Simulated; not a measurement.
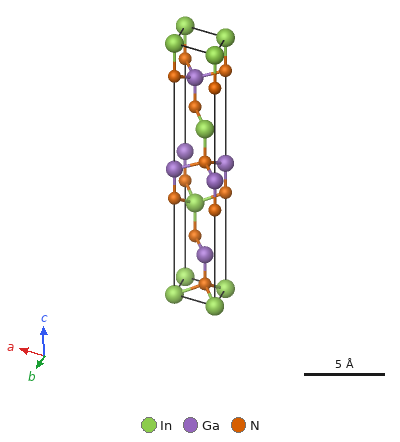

The structure as given in the input (ball-and-stick view of the cell 3 times as large as that of the calculation, set on its symmetry axes, seen at an oblique angle). Near neighbours in the crystal (not all of them lie inside the picture): In has 4 N at 2.13 to 2.19 Å; Ga has 4 N at 1.94 to 2.05 Å; N has 1 Ga at 1.94 Å and 3 In at 2.13 Å; N has 3 Ga at 2.05 Å and 1 In at 2.19 Å.

## Run report: InGaN2, geometry relaxation

System: InGaN2 (R3m, 4 atoms in the cell).
Method: DFT PBE, scalar-relativistic, plane waves, PAW, no spin polarisation.

The structure was made by a generator, so it may or may not be a known phase.

Output:
```
basis.fft_grid_basis auto: the FFT boxes are laid along the combinations [[1, -1, 0], [0, 1, 0], [0, -1, 1]] of the cell's own vectors, 3.391, 5.910 and 3.391 Å long. The dense box has 24×40×24 points. Along the cell's own vectors, as sized, it would have 40×40×40, 2.78 times as many. Of the 6 symmetry operations that the crystal satisfies within crystal.symmetry.tolerance (time reversal apart; of a slab, those that keep its plane) the dense box along the cell's own vectors carries 6, and the one as laid loses 4 of those. basis.fft_grid_basis: typed keeps the cell's own vectors: state it where this run's energies or levels are differenced outside the engine with another run's, or held beside a run that keeps those vectors. Those combinations have planes normal to reciprocal vector 3, as the cell's own vectors have. Each planar average written beside output.write_density, output.write_potential has a row for each plane of the box: 24. The volumetric files lie along those combinations, not along the cell's own vectors: a cube or XSF file states them, and fields.json those of NumPy files.
Engine: dft, aarch64-unknown-linux-gnu
Pseudopotentials: kind: paw
Pseudopotential: In, paw, valence charge 13, recommended cutoff 420 eV (normal), In.paw
Pseudopotential: Ga, paw, valence charge 13, recommended cutoff 420 eV (normal), Ga.paw
Pseudopotential: N, paw, valence charge 5, recommended cutoff 420 eV (normal), N.paw
Functional definition: PBE
  parameter kappa = 0.804
  parameter beta = 0.06672455060314922
  exchange = pbe_x(kappa = kappa, mu = beta*pi^2/3)
  correlation = pbe_c(beta = beta)
Crystal: 4 atoms, lattice volume = 55.536 Å³
Basis set: ecut = 420 eV, 1081 PW (Γ), FFT grids on a1−a2, a2, −a2+a3, exchange–correlation on 48×80×48 points (8 copies of the dense FFT grid, shifted against one another)
Bands: 22, of which v1, the nominal top of the filled ones, is band 18 counted from 1 (17 counted from 0)
Symmetry: 6 space group operations
Space group: R3m (ITA 160), of the structure as read, at distance tolerance 3.8e-5 Å
k-points: 189 of 1728 (time reversal used)
Non-local potential: In, projectors of the file, l = 0: 2, l = 1: 2, l = 2: 2, l = 3: 2
Non-local potential: Ga, projectors of the file, l = 0: 2, l = 1: 2, l = 2: 3, l = 3: 1
Non-local potential: N, projectors of the file, l = 0: 2, l = 1: 2, l = 2: 1
PAW form: soft (Blöchl's): semilocal exchange-correlation on the pseudo side does not see the compensation charge
PAW one-centre angular grid: In, 590 points (default); XC on 64 Gauss nodes
PAW one-centre angular grid: Ga, 590 points (default); XC on 64 Gauss nodes
PAW one-centre angular grid: N, 110 points (default); XC on 64 Gauss nodes
Initial density: superposition of atomic densities (neutral atoms: chi_scale 0, normalization atom), corrected by the library's trained network
Initial wavefunctions: pseudopotential atomic-orbital guess
Functional: x = pbe(κ = 0.804, μ = 0.2195149727645171), c = pbe(β = 0.06672455060314922)
SCF iter   1: F=—  HF=-10149.218023 eV  |F-HF|=—  |Δ(HF+E_count)|=         —  Δρ=2.86e-3  dr2=6.01e-3  ethr=1.77e-3  ⟨swp⟩=5.8  Hψ=18357  notcnv=0
preconditioner: auto → none  [insulator: Δε(μ)=0.124 eV  Ē_g=15.338 eV  σ=0.010 eV  W_gap=1.00  n_scr=16 (ndim 8)  ℏωp=29.9 eV  f_vac=0.004  D(μ)=0.00/eV (n_scr^D=0)  ε∞_Penn≈4.8]
SCF iter   2: F=—  HF=-10149.217456 eV  |F-HF|=—  |Δ(HF+E_count)|=   5.68e-4  Δρ=8.41e-4  dr2=6.10e-4  ethr=1.67e-5  ⟨swp⟩=2.0  Hψ=7410  notcnv=0
SCF iter   3: F=—  HF=-10149.217461 eV  |F-HF|=—  |Δ(HF+E_count)|=   5.04e-6  Δρ=3.09e-4  dr2=8.95e-5  ethr=1.69e-6  ⟨swp⟩=2.2  Hψ=7071  notcnv=0
SCF iter   4: F=—  HF=-10149.217450 eV  |F-HF|=—  |Δ(HF+E_count)|=   1.10e-5  Δρ=1.20e-4  dr2=3.74e-6  ethr=2.49e-7  ⟨swp⟩=2.0  Hψ=6300  notcnv=0
SCF iter   5: F=—  HF=-10149.217453 eV  |F-HF|=—  |Δ(HF+E_count)|=   3.62e-6  Δρ=2.08e-5  dr2=9.00e-8  ethr=1.04e-8  ⟨swp⟩=2.7  Hψ=7447  notcnv=0
SCF iter   6: F=-10149.217454 eV  HF=-10149.217454 eV  |F-HF|=1.44e-8  |Δ(HF+E_count)|=   1.63e-7  Δρ=8.36e-6  dr2=1.98e-8  ethr=2.50e-10  ⟨swp⟩=9.0  Hψ=30934  notcnv=0
SCF 1 converged in 6 iterations: F = -10149.217454 eV  dr2 = 1.98e-8
  greatest PAW one-centre occupation: 0.995 electrons in one spin orbital (limit 2), on the Ga atom at site 1 (counted from 0), in its partial waves of l = 2
relax step   1: F+E_penalty+E_count = -10149.21745361 eV  Δ(F+E_penalty+E_count) = +0.000e0 eV  max|allowed force component| = 1.719e-2 eV/Å  Δτ_max = 0.0000 Å  P = +0.074 GPa  Ω = 55.536 Å³  (6 SCF iters, dr2 threshold 1.00e-7 eV, accepted)
Crystal: 4 atoms, lattice volume = 55.567 Å³
Initial density: handed on by an earlier stage of this run
Initial wavefunctions: those handed on with the density
iter 1 solved again at ethr=2.14e-8 eV; its pass at ethr=3.10e-3 eV (dr2=7.70e-6 eV) is discarded
SCF iter   1: F=—  HF=-10149.217399 eV  |F-HF|=—  |Δ(HF+E_count)|=         —  Δρ=1.16e-4  dr2=8.12e-6  ethr=2.14e-8  ⟨swp⟩=2.4  Hψ=21883  notcnv=0
preconditioner: auto → none  [insulator: Δε(μ)=0.107 eV  Ē_g=15.332 eV  σ=0.010 eV  W_gap=1.00  n_scr=16 (ndim 8)  ℏωp=29.9 eV  f_vac=0.004  D(μ)=0.00/eV (n_scr^D=0)  ε∞_Penn≈4.8]
SCF iter   2: F=—  HF=-10149.217396 eV  |F-HF|=—  |Δ(HF+E_count)|=   3.23e-6  Δρ=3.16e-5  dr2=5.82e-7  ethr=2.14e-8  ⟨swp⟩=2.0  Hψ=5280  notcnv=0
SCF iter   3: F=—  HF=-10149.217396 eV  |F-HF|=—  |Δ(HF+E_count)|=   4.41e-8  Δρ=1.27e-5  dr2=1.06e-7  ethr=1.62e-9  ⟨swp⟩=2.0  Hψ=6226  notcnv=0
iter 4 did not close the SCF: its close was put off for the readings that it lacked (scf_convergence_deferred on its scf_iter line)
SCF iter   4: F=-10149.217396 eV  HF=-10149.217396 eV  |F-HF|=3.58e-9  |Δ(HF+E_count)|=   1.58e-8  Δρ=5.33e-6  dr2=7.05e-9  ethr=2.94e-10  ⟨swp⟩=2.0  Hψ=6328  notcnv=0
iter 5 did not close the SCF: its close was put off for the readings that it lacked (scf_convergence_deferred on its scf_iter line)
SCF iter   5: F=-10149.217396 eV  HF=-10149.217396 eV  |F-HF|=7.28e-12  |Δ(HF+E_count)|=   4.61e-9  Δρ=7.16e-7  dr2=1.68e-10  ethr=1.96e-11  ⟨swp⟩=2.2  Hψ=5953  notcnv=0
SCF iter   6: F=-10149.217396 eV  HF=-10149.217396 eV  |F-HF|=1.09e-11  |Δ(HF+E_count)|=  6.00e-11  Δρ=1.64e-7  dr2=8.71e-12  ethr=1.00e-12  ⟨swp⟩=4.6  Hψ=21331  notcnv=0
SCF 2 converged in 6 iterations: F = -10149.217396 eV  dr2 = 8.71e-12
relax step   2: F+E_penalty+E_count = -10149.21739573 eV  Δ(F+E_penalty+E_count) = +5.788e-5 eV  max|allowed force component| = 4.980e-3 eV/Å  Δτ_max = 0.0010 Å  P = -0.007 GPa  Ω = 55.567 Å³  energy of the carried Pulay correction = -7.832e-5 eV  (6 SCF iters, accepted)
Initial wavefunctions: pseudopotential atomic-orbital guess (no wavefunctions were taken with the density)
iter 1 solved again at ethr=2.34e-8 eV; its pass at ethr=3.10e-3 eV (dr2=8.41e-6 eV) is discarded
SCF iter   1: F=—  HF=-10149.217476 eV  |F-HF|=—  |Δ(HF+E_count)|=         —  Δρ=3.41e-6  dr2=1.03e-9  ethr=2.34e-8  ⟨swp⟩=3.7  Hψ=31344  notcnv=0
preconditioner: auto → none  [insulator: Δε(μ)=0.108 eV  Ē_g=15.332 eV  σ=0.010 eV  W_gap=1.00  n_scr=16 (ndim 8)  ℏωp=29.9 eV  f_vac=0.004  D(μ)=0.00/eV (n_scr^D=0)  ε∞_Penn≈4.8]
SCF iter   2: F=—  HF=-10149.217476 eV  |F-HF|=—  |Δ(HF+E_count)|=   2.53e-7  Δρ=1.75e-6  dr2=3.57e-10  ethr=2.85e-12  ⟨swp⟩=3.0  Hψ=10721  notcnv=0
SCF iter   3: F=—  HF=-10149.217476 eV  |F-HF|=—  |Δ(HF+E_count)|=  6.60e-10  Δρ=7.10e-7  dr2=5.26e-11  ethr=1.00e-12  ⟨swp⟩=2.0  Hψ=7371  notcnv=0
iter 4 did not close the SCF: its close was put off for the readings that it lacked (scf_convergence_deferred on its scf_iter line)
SCF iter   4: F=-10149.217476 eV  HF=-10149.217476 eV  |F-HF|=1.82e-11  |Δ(HF+E_count)|=  1.76e-10  Δρ=1.42e-7  dr2=1.88e-11  ethr=1.00e-12  ⟨swp⟩=2.2  Hψ=7411  notcnv=0
iter 5 did not close the SCF: its close was put off for the readings that it lacked (scf_convergence_deferred on its scf_iter line)
SCF iter   5: F=-10149.217476 eV  HF=-10149.217476 eV  |F-HF|=0.00e0  |Δ(HF+E_count)|=  3.64e-12  Δρ=3.39e-8  dr2=2.95e-13  ethr=1.00e-12  ⟨swp⟩=1.0  Hψ=4158  notcnv=0
iter 6 did not close the SCF: its close was put off for the readings that it lacked (scf_convergence_deferred on its scf_iter line)
SCF iter   6: F=-10149.217476 eV  HF=-10149.217476 eV  |F-HF|=3.64e-12  |Δ(HF+E_count)|=  3.64e-12  Δρ=1.25e-8  dr2=2.73e-14  ethr=1.00e-12  ⟨swp⟩=1.0  Hψ=4158  notcnv=0
iter 7 did not close the SCF: its close was put off for the readings that it lacked (scf_convergence_deferred on its scf_iter line)
SCF iter   7: F=-10149.217476 eV  HF=-10149.217476 eV  |F-HF|=0.00e0  |Δ(HF+E_count)|=  3.64e-12  Δρ=4.35e-9  dr2=5.18e-15  ethr=1.00e-12  ⟨swp⟩=1.0  Hψ=4158  notcnv=0
SCF iter   8: F=-10149.217476 eV  HF=-10149.217476 eV  |F-HF|=0.00e0  |Δ(HF+E_count)|=    0.00e0  Δρ=1.09e-9  dr2=1.92e-16  ethr=1.00e-12  ⟨swp⟩=2.0  Hψ=12474  notcnv=0
SCF 3 converged in 8 iterations: F = -10149.217476 eV  dr2 = 1.92e-16
relax step   3: F+E_penalty+E_count = -10149.21747647 eV  Δ(F+E_penalty+E_count) = -8.073e-5 eV  max|allowed force component| = 4.982e-3 eV/Å  Δτ_max = 0.0000 Å  P = -0.005 GPa  Ω = 55.567 Å³  stress off target by 7.65e-3 GPa  SCF on the basis re-selected at this cell (its energy is not comparable with the rows above)  (8 SCF iters)
```

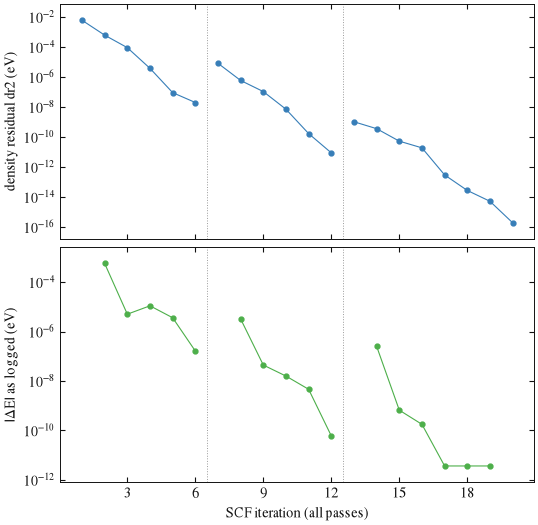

Convergence of the self-consistent field: density residual dr2 and size of the energy change against the SCF iteration. The dotted lines part the SCF passes of the relaxation: geometry steps, rejected trials and re-solves on a re-selected basis. The passes take 6, 6 and 8 iterations.

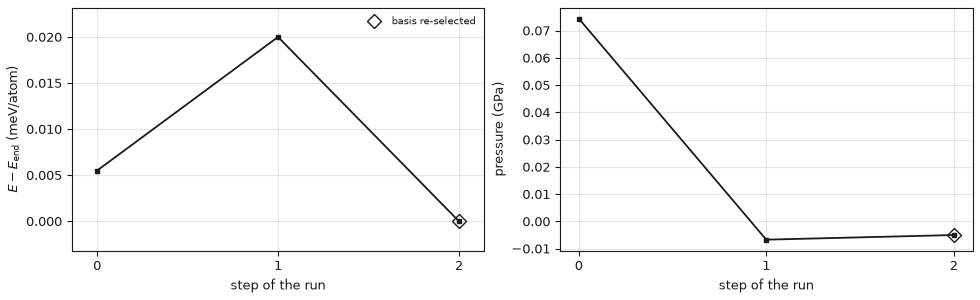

Progress of the relaxation, step by step (the first geometry is step 0 here and step 1 in the log). No atom moves by more than 0.005 Å relative to the cell. After 1 geometry step the energy has risen by next to nothing (0.0 meV per atom). The largest force component goes from 0.017 to 0.005 eV/Å. Pressure: 0.07 GPa at the start and 0.00 GPa at the end. A last SCF at the same geometry on a re-selected plane-wave basis shifts the energy by next to nothing (0.0 meV per atom).

```
basis re-selected at this cell: Δ(F+E_penalty+E_count) = -8.073e-5 eV, ΔP = +0.002 GPa vs the last step (what re-selecting the basis moved, of the pressure what is left beyond the Pulay correction that the steps carried, after the strain that the cell walked since its last selection, with what the two solves' SCF thresholds leave and, on support functions, any second-order correction that the steps lacked; it is no measure of the basis error at this ecutwfc). This SCF's stress stands 7.65e-3 GPa from its target on what of the cell is left free (relax.cell.stress_tol is 5.00e-2 GPa) and its largest allowed force component is 4.98e-3 eV/Å (relax.f_tol is 1.00e-2 eV/Å): within both
SCF converged after 8 iterations
Free energy (F): -10149.217476 eV
Harris-Foulkes:  -10149.217476 eV  (|F-HF|=0.00e0)
Internal energy: -10149.217476 eV  (E = F + TS)
E sigma→0 (E₀):  -10149.217476 eV
Fermi energy:    9.288064 eV
--- Per-component energies (eV) ---
  E_band       = -23.527377
  E_kinetic    = 617.784608
  E_local      = -3295.964788  (includes V_loc(G=0)·N_el)
  E_nonlocal   = 889.303383
  E_hartree    = 1418.736138
  E_xc         = -402.108707
  E_vxc        = -307.292471  (∫ρ·V_xc dr)
  E_paw        = -6405.590008  (= ΣΔE_a)
  E_vpaw       = -764.830487  (= ΣTr[D̂ρ^β])
  E_aug_tail   = 0.000101  (compensation charges beyond the density's cutoff)
  E_ewald      = -2971.378204
  E_smearing   = -0.000000  (= −TS)
  E_closure    = -0.000000  (closes the sum)
  Σ components = -10149.217476   (vs F -10149.217476, Δ=0.00e0)
--- Forces (eV/Å), atoms counted from 1 ---
  atom   1  In     0.00000000     0.00000000    -0.00097395
  atom   2  Ga     0.00000000    -0.00000000     0.00498189
  atom   3  N      0.00000000     0.00000000    -0.00313753
  atom   4  N     -0.00000000     0.00000000    -0.00087036
  max |Σ_I F_I| component: 4.74e-8 eV/Å
--- Stress (GPa, compression-positive) ---
       -0.003662       0.000000      -0.000000
        0.000000      -0.003662       0.000000
       -0.000000       0.000000      -0.007647
  P = ⅓ Tr σ = -0.0050 GPa (-0.050 kbar)
--- Band table (eV; the first three rows and the last of 189) ---
  k-point 0: bands = ["-5.8394", "-5.6088", "-4.4522", "-4.4522", "-4.3872", "-4.3149", "-4.3149", "-4.1091", "-4.1091", "-3.7741", "-3.7741", "-2.5331", "2.8413", "8.1267", "8.1267", "8.9626", "9.2339", "9.2339", "9.3416", "12.7173", "16.3334", "18.2177"]
  k-point 1: bands = ["-5.8142", "-5.5995", "-4.4442", "-4.4279", "-4.3807", "-4.3115", "-4.3102", "-4.0930", "-4.0920", "-3.7885", "-3.7766", "-2.4822", "2.9346", "7.5996", "8.0490", "8.3835", "8.9647", "9.1350", "10.2072", "13.0819", "16.2432", "17.8153"]
  k-point 2: bands = ["-5.7684", "-5.5673", "-4.4227", "-4.3928", "-4.3451", "-4.2995", "-4.2932", "-4.0476", "-4.0169", "-3.8116", "-3.7808", "-2.3456", "3.1982", "6.6127", "7.4175", "7.8480", "8.7647", "8.8698", "11.1200", "13.8582", "15.8894", "17.3124"]
  k-point 188: bands = ["-5.7576", "-5.5427", "-4.4392", "-4.4392", "-4.2881", "-4.2881", "-4.1428", "-4.1428", "-3.8957", "-3.7836", "-3.7836", "-3.6468", "5.1991", "5.6761", "8.3256", "8.3256", "8.9806", "8.9806", "11.5649", "12.1786", "15.8839", "17.9766"]
--- Relaxed structure (2 steps of the walk, 2 accepted, 1 SCFs on fresh bases) ---
  F+E_penalty+E_count = -10149.21747647 eV   max|allowed force component| = 4.982e-3 eV/Å   (the final SCF, on the basis selected at the relaxed cell)
  cell:  # Å, volume = 55.5665 Å³
    - [1.696008842959019, 0.9791911620137081, 5.576558312593675]
    - [-1.696008842959019, 0.9791911620137081, 5.576558312593675]
    - [-7.794713539774207e-20, -1.9583823240774183, 5.576558312584894]
  atoms:
    - { symbol: In, position: [0.0004350422860296869, 0.0004350422860296869, 0.000435042286029687] }
    - { symbol: Ga, position: [0.5009771526264835, 0.5009771526264835, 0.5009771526264836] }
    - { symbol: N, position: [0.6171121257788593, 0.6171121257788593, 0.6171121257788595] }
    - { symbol: N, position: [0.1314756792086272, 0.1314756792086272, 0.13147567920862724] }
```

Trajectory as extended XYZ (Å, eV, eV/Å), 3 frames, from step=1 to step=3:
```
4
Lattice="1.6956 0.9789 5.5764 -1.6956 0.9789 5.5764 0.0000 -1.9579 5.5764" Properties=species:S:1:pos:R:3:forces:R:3 step=1 energy=-10149.21745 pressure_GPa=0.07
In    0.0000    0.0000    0.0076    0.0000   0.0000  -0.0047
Ga    0.0000    0.0000    8.3811    0.0000   0.0000   0.0069
N     0.0000    0.0000   10.3244    0.0000   0.0000  -0.0172
N     0.0000    0.0000    2.1985    0.0000   0.0000   0.0150
4
Lattice="1.6960 0.9792 5.5766 -1.6960 0.9792 5.5766 0.0000 -1.9584 5.5766" Properties=species:S:1:pos:R:3:forces:R:3 step=2 energy=-10149.21740 pressure_GPa=-0.01
In    0.0000    0.0000    0.0073    0.0000   0.0000  -0.0010
Ga    0.0000    0.0000    8.3812    0.0000   0.0000   0.0050
N     0.0000    0.0000   10.3241    0.0000   0.0000  -0.0031
N     0.0000    0.0000    2.1995    0.0000   0.0000  -0.0009
4
Lattice="1.6960 0.9792 5.5766 -1.6960 0.9792 5.5766 0.0000 -1.9584 5.5766" Properties=species:S:1:pos:R:3:forces:R:3 step=3 energy=-10149.21748 pressure_GPa=-0.00
In    0.0000    0.0000    0.0073    0.0000   0.0000  -0.0010
Ga    0.0000    0.0000    8.3812    0.0000   0.0000   0.0050
N     0.0000    0.0000   10.3241    0.0000   0.0000  -0.0031
N     0.0000    0.0000    2.1995    0.0000   0.0000  -0.0009
```

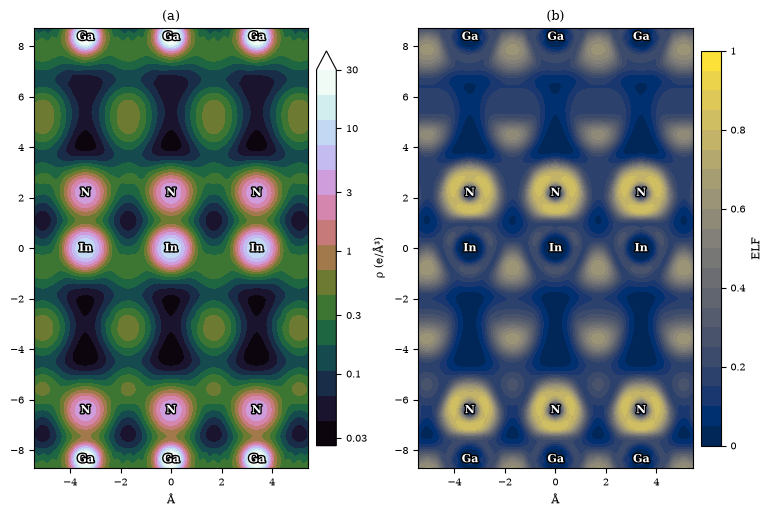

(a) valence charge density (pseudo); (b) electron localisation function on the (100) plane of the conventional cell. Ga–N (1.94 Å): the density is about 0.75 e/Å³ at the midpoint; the ELF is about 0.45 at the midpoint. In–N (2.19 Å): ρ is about 0.55 e/Å³ halfway; the ELF is about 0.25 at the midpoint. Away from the nuclei the density in this plane falls to 0.03 e/Å³ at its lowest. In a PAW calculation such maps are meaningful between the atoms, not at the nuclei.

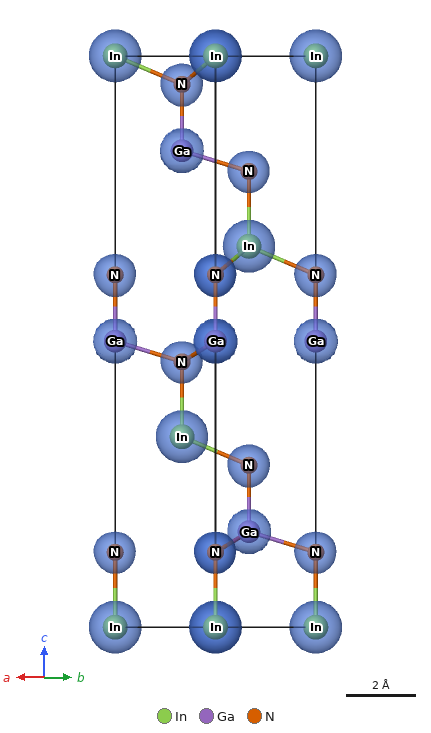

Isosurface of the valence electron density at 1.5 e/Å³ (blue), seen along [110]. Sticks mark near contacts. The outline is the cell set on symmetry axes. At this value the density breaks into separate islands; it holds about 60 % of the electrons treated as valence (semicore included). It is pinched off along the Ga–N (1.94 Å), In–N (2.13 Å), Ga–N (2.05 Å) and In–N (2.19 Å) contacts. On the grid the lowest density along these lines, outside the cores, is 0.73 e/Å³ (Ga–N, 1.94 Å), 0.61 e/Å³ (In–N, 2.13 Å), 0.6 e/Å³ (Ga–N, 2.05 Å) and 0.55 e/Å³ (In–N, 2.19 Å).

The run was set up as follows.

Input file:
```yaml
crystal:
  lattice:
    - [1.6955643102, 0.9789345109, 5.5764273525]
    - [-1.6955643102, 0.9789345109, 5.5764273525]
    - [0.0, -1.9578690219, 5.5764273525]
  atoms:
    - { symbol: In, position: [0.0004553364, 0.0004553364, 0.0004553364] }
    - { symbol: Ga, position: [0.5009831752, 0.5009831752, 0.5009831752] }
    - { symbol: "N", position: [0.6171430365, 0.6171430365, 0.6171430365] }
    - { symbol: "N", position: [0.1314184518, 0.1314184518, 0.1314184518] }
basis:
  ecutwfc: 420
kpoints:
  mp_grid: { grid: [12, 12, 12] }
hamiltonian:
  xc: pbe
scf:
  occupations: { method: gaussian, width: 0.01 }
output:
  forces: true
  stress: true
  eigenvalues: true
  write_density: true
  write_potential: true
  elf: true
  volumetric_format: npy
relax:
  adjacent_minimum: "off"
  f_tol: 0.01
  max_steps: 80
  cell: { stress_tol: 0.05 }
```

Launch command:
```bash
dft run input.yaml --threads 1 --pin off --max-ram 2560MiB --backend cpu --events-out ev --progress --plain --runs-dir out
```

Key numbers:

| quantity | value |
| --- | --- |
| outcome | converged |
| space group (tolerance 0.01 Å) | R3m (160) |
| electrons treated | 36 |
| free energy | −10149.2175 eV |
| Fermi energy | 9.288 eV |
| gap on the k-point mesh | 0.11 eV |
| pressure | 0.00 GPa |
| final volume | 55.57 Å³ |
| largest force (length of the vector) at the end | 0.005 eV/Å |
| final cell | a = 5.910 Å, b = 5.910 Å, c = 5.910 Å, α = 33.35°, β = 33.35°, γ = 33.35° |
| hardware | 1 thread of Arm Neoverse V1, 24 GiB of memory available, shared host |
| wall time | 93 s |
| peak memory | 0.54 GiB |
